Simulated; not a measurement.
## Binding across the interface in twisted graphene double bilayer, 38.21° (56 atoms)

How much energy holds the two parts of twisted graphene double bilayer, 38.21° (56 atoms) together, and how does it fall off with distance?

Main program and level: unnamed code; Kohn-Sham DFT, PBE+D4, PAW (set soft_2), plane waves.

### 1. The starting structure

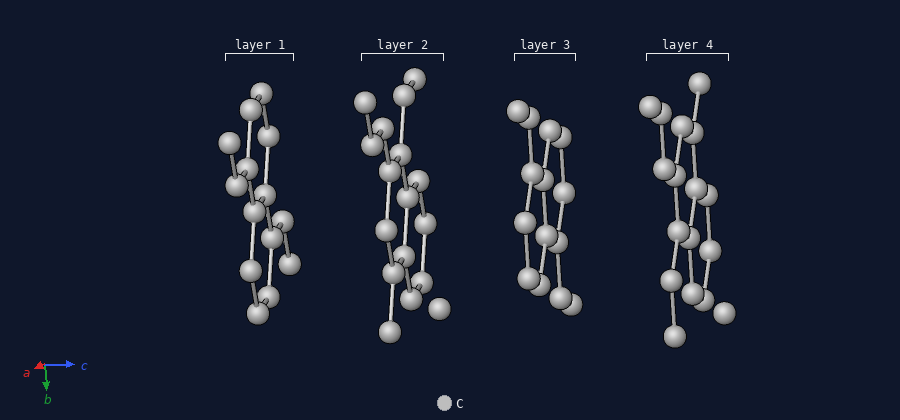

Start, viewed from the side, with the c axis across the page; carbon light grey. Bonds to atoms that aren't drawn are left out. Some periodic images of atoms are drawn too.

The cell holds 56 atoms: 56 C. Cell: a = 6.508 Å, b = 6.509 Å, c = 24.180 Å, α = 90.0°, β = 90.0°, γ = 120.0°. It derives from C (graphene). Graphene (a = 2.46 Å) under graphene (a = 2.46 Å), double bilayer, commensurate cell of 7 unit cells a layer, twist 38.21 deg; facing planes 3.33, 3.52, 3.33 Å apart as built; 14 Å of vacuum; minimised with a classical potential. Regions: layer 1, 14 atoms (14 C); layer 2, 14 atoms (14 C); layer 3, 14 atoms (14 C); layer 4, 14 atoms (14 C). Vacuum lies along c.

Limits known from the start: The cell is under 6 Å thick along two periodic directions, so every atom has periodic images of itself close by, which move with it and show among its neighbours and in g(r).

### 2. Single point at the start

The forces at the start show how far the geometry lies from a minimum of this functional.

File input.yaml:

```yaml
crystal:
  lattice:
    - [6.5085, 0.0, 0.0]
    - [-3.25425, 5.63653, 0.0]
    - [0.0, 0.0, 24.18]
  atoms:
    - { symbol: C, position: [0.19048, 0.2381, 0.29087] }
    - { symbol: C, position: [0.2381, 0.04762, 0.29084] }
    - { symbol: C, position: [0.33333, 0.66667, 0.29087] }
    - { symbol: C, position: [0.38095, 0.47619, 0.29084] }
    - { symbol: C, position: [0.47619, 0.09524, 0.29087] }
    - { symbol: C, position: [0.52381, 0.90476, 0.29084] }
    - { symbol: C, position: [0.61905, 0.52381, 0.29087] }
    - { symbol: C, position: [0.66667, 0.33333, 0.29084] }
    - { symbol: C, position: [0.7619, 0.95238, 0.29087] }
    - { symbol: C, position: [0.80952, 0.7619, 0.29084] }
    - { symbol: C, position: [0.90476, 0.38095, 0.29087] }
    - { symbol: C, position: [0.95238, 0.19048, 0.29084] }
    - { symbol: C, position: [0.04762, 0.80952, 0.29087] }
    - { symbol: C, position: [0.09524, 0.61905, 0.29084] }
    - { symbol: C, position: [0.38095, 0.47619, 0.43042] }
    - { symbol: C, position: [0.42857, 0.28571, 0.43035] }
    - { symbol: C, position: [0.52382, 0.90477, 0.43042] }
    - { symbol: C, position: [0.57143, 0.71429, 0.43037] }
    - { symbol: C, position: [0.66667, 0.33334, 0.43037] }
    - { symbol: C, position: [0.7143, 0.14287, 0.43035] }
    - { symbol: C, position: [0.80952, 0.76191, 0.4304] }
    - { symbol: C, position: [0.85714, 0.57143, 0.43035] }
    - { symbol: C, position: [0.95239, 0.19048, 0.4304] }
    - { symbol: C, position: [0.0, 0.0, 0.4304] }
    - { symbol: C, position: [0.09524, 0.61906, 0.43042] }
    - { symbol: C, position: [0.14286, 0.42858, 0.43037] }
    - { symbol: C, position: [0.2381, 0.04762, 0.4304] }
    - { symbol: C, position: [0.28572, 0.85714, 0.43037] }
    - { symbol: C, position: [0.61904, 0.09524, 0.56965] }
    - { symbol: C, position: [0.66667, 0.33333, 0.56963] }
    - { symbol: C, position: [0.4762, 0.38096, 0.56965] }
    - { symbol: C, position: [0.52381, 0.61905, 0.5696] }
    - { symbol: C, position: [0.19047, 0.95238, 0.56963] }
    - { symbol: C, position: [0.2381, 0.19048, 0.56958] }
    - { symbol: C, position: [0.33333, 0.66667, 0.5696] }
    - { symbol: C, position: [0.38095, 0.90476, 0.5696] }
    - { symbol: C, position: [0.04762, 0.23809, 0.56963] }
    - { symbol: C, position: [0.09524, 0.47619, 0.5696] }
    - { symbol: C, position: [0.76191, 0.80953, 0.56963] }
    - { symbol: C, position: [0.80952, 0.04761, 0.56958] }
    - { symbol: C, position: [0.90476, 0.5238, 0.56965] }
    - { symbol: C, position: [0.95239, 0.7619, 0.56958] }
    - { symbol: C, position: [0.38095, 0.90476, 0.70916] }
    - { symbol: C, position: [0.42857, 0.14285, 0.70913] }
    - { symbol: C, position: [0.23809, 0.19047, 0.70916] }
    - { symbol: C, position: [0.28571, 0.42857, 0.70913] }
    - { symbol: C, position: [0.95238, 0.7619, 0.70916] }
    - { symbol: C, position: [0.0, 0.0, 0.70913] }
    - { symbol: C, position: [0.09523, 0.47619, 0.70916] }
    - { symbol: C, position: [0.14285, 0.71428, 0.70913] }
    - { symbol: C, position: [0.80952, 0.04762, 0.70916] }
    - { symbol: C, position: [0.85714, 0.28571, 0.70913] }
    - { symbol: C, position: [0.5238, 0.61904, 0.70916] }
    - { symbol: C, position: [0.57142, 0.85714, 0.70913] }
    - { symbol: C, position: [0.66666, 0.33333, 0.70916] }
    - { symbol: C, position: [0.71428, 0.57142, 0.70913] }
kpoints:
  mp_grid: { grid: [3, 3, 1] }
hamiltonian:
  xc: pbe
  dispersion: d4
scf:
  occupations: { method: gaussian, width: 0.05 }
output:
  forces: true
```

Run with:

```bash
$ dft run input.yaml --threads 4 --pin off --max-ram 8192MiB --backend cpu --events-out ev --progress --plain --runs-dir out
```

Numbers of over 12 decimals in the logs are rounded to 6 here.

The log of the run:

```text
Warning: at least one further symmetry operation maps every atom of the structure, as the run holds it, onto an atom to within 1.44e-5 (fractional), and is not used: to satisfy it, and what else the atoms miss by up to 2.00e-5, twice crystal.symmetry.tolerance (1.0e-5), an atom would have to move by the tolerance or more, and atoms are only ever moved by less. [...]
[...]
Pseudopotentials: kind: paw
Pseudopotential: C, paw, valence charge 4, recommended cutoff 420 eV (normal), C.paw
[...]
Crystal: 56 atoms, lattice volume = 887.052 Å³
Basis set: ecut = 420 eV, 17313 PW (Γ), exchange–correlation on 90×90×324 points (8 copies of the dense FFT grid, shifted against one another)
Bands: 168, of which v1, the nominal top of the filled ones, is band 112 counted from 1 (111 counted from 0)
Symmetry: 1 space group operations
Space group: P1 (ITA 1), of the structure as read, at distance tolerance 9.6e-5 Å
k-points: 5 of 9 (time reversal used)
[...]
Initial density: superposition of atomic densities (neutral atoms: chi_scale 0, normalization atom), corrected by the library's trained network
Initial wavefunctions: pseudopotential atomic-orbital guess
[...]
SCF iter   1: F=—  HF=-14060.518147 eV  |F-HF|=—  |Δ(HF+E_count)|=         —  Δρ=2.82e-3  dr2=2.43e-1  ethr=1.77e-3  ⟨swp⟩=11.6  Hψ=5670  notcnv=0  defer=144
preconditioner: auto → LDOS  [metal: Δε(μ)=0.045 eV  Ē_g=15.144 eV  σ=0.050 eV  W_gap=0.48  n_scr=148 (ndim 8)  ℏωp=18.7 eV  f_vac=0.442  D(μ)=16.32/eV (n_scr^D=80)  β→1.0]
[...]
SCF iter   9: F=—  HF=-14060.520548 eV  |F-HF|=—  |Δ(HF+E_count)|=   4.89e-7  Δρ=4.34e-6  dr2=2.87e-7  ethr=3.20e-10  ⟨swp⟩=2.0  Hψ=990  notcnv=0  defer=239
SCF iter  10: F=-14060.520549 eV  HF=-14060.520549 eV  |F-HF|=4.16e-8  |Δ(HF+E_count)|=   2.77e-7  Δρ=2.26e-6  dr2=7.73e-8  ethr=4.46e-11  ⟨swp⟩=2.8  Hψ=2511  notcnv=0
SCF 1 converged in 10 iterations: F = -14060.520549 eV  dr2 = 7.73e-8
[...]
SCF converged after 10 iterations
Free energy (F): -14060.520549 eV
Harris-Foulkes:  -14060.520549 eV  (|F-HF|=4.16e-8)
Internal energy: -14060.495497 eV  (E = F + TS)
E sigma→0 (E₀):  -14060.508023 eV
Entropy (-TS):   -0.025052 eV (-0.447 meV/atom)
Fermi energy:    2.005812 eV
--- Per-component energies (eV) ---
[...]
Σ components = -14060.520549   (vs F -14060.520549, Δ=0.00e0)
--- Forces (eV/Å), atoms counted from 1 ---
  atom   1  C     -0.00100553    -0.00063357    -0.01793637
  atom   2  C     -0.00117415    -0.00078647     0.05404603
  atom   3  C      0.00196807    -0.00113850    -0.01745154
  atom   4  C      0.00121354     0.00062413     0.05313937
[...]
atom  56  C     -0.00074112     0.00189789     0.01816311
  max |Σ_I F_I| component: 2.43e-6 eV/Å
```

It took 19 s on 4 threads of Arm Neoverse V2, shared host; peak memory 2.7 GiB.

The column dr2 measures how far the density is from self-consistency, as an energy; F and HF (Harris–Foulkes) agree once it is small.

The program notes that the atoms just miss a symmetry operation.

The r.m.s. force at the start is 0.026 eV/Å.

### 3. Relaxation

With the cell held, the atoms are moved downhill towards a nearby minimum.

File input.yaml:

```yaml
crystal:
  lattice:
    - [6.5085, 0.0, 0.0]
    - [-3.25425, 5.63653, 0.0]
    - [0.0, 0.0, 24.18]
  atoms:
    [... the 56 atom lines of step 2 ...]
kpoints:
  mp_grid: { grid: [3, 3, 1] }
hamiltonian:
  xc: pbe
  dispersion: d4
scf:
  occupations: { method: gaussian, width: 0.05 }
output:
  forces: true
relax:
  f_tol: 0.05
  max_steps: 120
```

The log of the run:

```text
[...]
Crystal: 56 atoms, lattice volume = 887.052 Å³
Basis set: ecut = 420 eV, 17313 PW (Γ), exchange–correlation on 90×90×324 points (8 copies of the dense FFT grid, shifted against one another)
Bands: 168, of which v1, the nominal top of the filled ones, is band 112 counted from 1 (111 counted from 0)
Symmetry: 1 space group operations
[...]
k-points: 5 of 9 (time reversal used)
[...]
SCF iter   1: F=—  HF=-14060.518150 eV  |F-HF|=—  |Δ(HF+E_count)|=         —  Δρ=2.82e-3  dr2=2.43e-1  ethr=1.77e-3  ⟨swp⟩=11.6  Hψ=5670  notcnv=0  defer=144
[...]
SCF iter   6: F=-14060.520544 eV  HF=-14060.520547 eV  |F-HF|=2.87e-6  |Δ(HF+E_count)|=   4.66e-6  Δρ=2.57e-5  dr2=8.21e-6  ethr=2.79e-8  ⟨swp⟩=2.8  Hψ=2695  notcnv=0
SCF 1 converged in 6 iterations: F = -14060.520544 eV  dr2 = 8.21e-6
[...]
relax step   1: F+E_penalty+E_count = -14060.52054371 eV  Δ(F+E_penalty+E_count) = +0.000e0 eV  max|allowed force component| = 7.308e-2 eV/Å  Δτ_max = 0.0000 Å  (6 SCF iters, dr2 threshold 6.25e-5 eV, accepted)
[...]
relax step   2: F+E_penalty+E_count = -14060.23757792 eV  Δ(F+E_penalty+E_count) = +2.830e-1 eV  max|allowed force component| = 1.257e-1 eV/Å  Δτ_max = 0.1927 Å  (11 SCF iters, rejected (line search))
[...]
relax step   3: F+E_penalty+E_count = -14060.54795456 eV  Δ(F+E_penalty+E_count) = -2.741e-2 eV  max|allowed force component| = 2.641e-2 eV/Å  Δτ_max = 0.0548 Å  (11 SCF iters, accepted)
SCF converged after 11 iterations
Free energy (F): -14060.547955 eV
[...]
Internal energy: -14060.522898 eV  (E = F + TS)
E sigma→0 (E₀):  -14060.535426 eV
Entropy (-TS):   -0.025057 eV (-0.447 meV/atom)
Fermi energy:    2.000366 eV
[...]
--- Forces (eV/Å), atoms counted from 1 ---
  atom   1  C     -0.00081328    -0.00064605     0.02338017
  atom   2  C     -0.00102968    -0.00065124    -0.01832004
  atom   3  C      0.00154615    -0.00089994     0.02316493
  atom   4  C      0.00094021     0.00072855    -0.01818196
  atom   5  C      0.00122312    -0.00102355     0.02340559
  atom   6  C     -0.00105051     0.00127668    -0.01818202
  atom   7  C     -0.00081481    -0.00101067     0.02340519
  atom   8  C     -0.00155239     0.00089340    -0.01894476
  atom   9  C      0.00105492    -0.00036508     0.02337858
  atom  10  C     -0.00008477     0.00113008    -0.01831923
  atom  11  C      0.00084685     0.00121278     0.02340484
  atom  12  C      0.00116748    -0.00060523    -0.01831914
  atom  13  C     -0.00030461     0.00113503     0.02337985
  atom  14  C     -0.00115599    -0.00118704    -0.01818153
[...]
atom  55  C      0.00129869    -0.00072210     0.01894468
  atom  56  C     -0.00066963     0.00173006    -0.02340416
  max |Σ_I F_I| component: 6.08e-6 eV/Å
--- Relaxed structure (3 steps of the walk, 2 accepted, 0 SCFs on fresh bases) ---
  F+E_penalty+E_count = -14060.54795456 eV   max|allowed force component| = 2.641e-2 eV/Å
  atoms:
    - { symbol: C, position: [0.190477, 0.238098, 0.292984] }
    - { symbol: C, position: [0.238097, 0.047619, 0.293106] }
    - { symbol: C, position: [0.333328, 0.666668, 0.292982] }
    - { symbol: C, position: [0.380948, 0.476188, 0.293102] }
[...]
- { symbol: C, position: [0.714278, 0.571417, 0.707017] }
```

Wall time 62 s (4 threads); peak memory 2.8 GiB; 4.1 min of CPU time.

The relaxation converged after 3 steps, 0.0274 eV below its start, with a largest force component of 0.026 eV/Å.

(Part 1 of 3 ends here.)

[Logs are printed without paths, hosts, clocks, repeated set-up lines and the standing remarks that a program may print on its own settings, such as how far it seeks lower states.]

[Hosts, paths, dates, database ids (printed as entryN), source tags and the programs' standing remarks are cut or masked in the printed files.]
